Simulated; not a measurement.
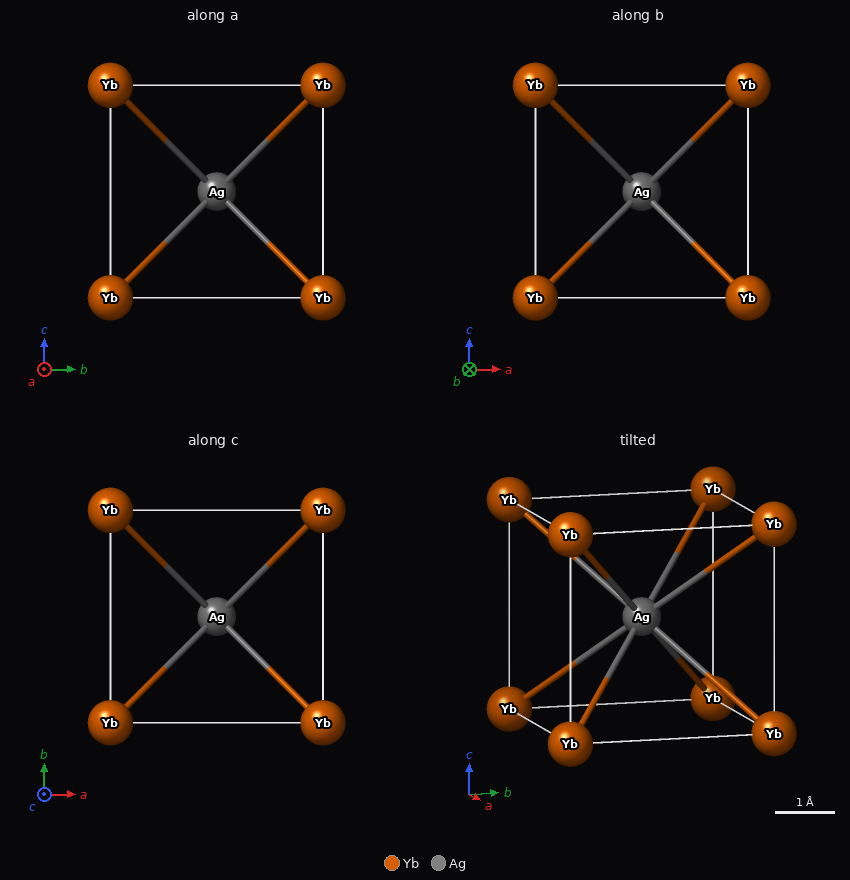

Ball-and-stick drawing of the structure, looking along the a axis, along the b axis, along the c axis and slightly off an axis. Thin lines show the conventional unit cell, with boundary atoms drawn in all their periodic places.

Lattice parameters: a = 3.648 Å, b = 3.648 Å, c = 3.648 Å, α = 90.00°, β = 90.00°, γ = 90.00°.

Q: Convert the drawing into a table of Wyckoff sites.

A: Space group Pm-3m (No. 221).
```tsv
atom	site	x	y	z
Yb	1a	0.0000	0.0000	0.0000
Ag	1b	0.5000	0.5000	0.5000
```

The cell started as a structure type known for this compound. The cell was then set to another volume. An electronic-structure calculation with the program was run on it.

The r2SCAN single point behind this (2 atoms in its input) took 7 s of wall time on 2 threads of Arm Neoverse V2, with a peak memory of 0.47 GiB. The host was shared with other jobs. The program was a development build.
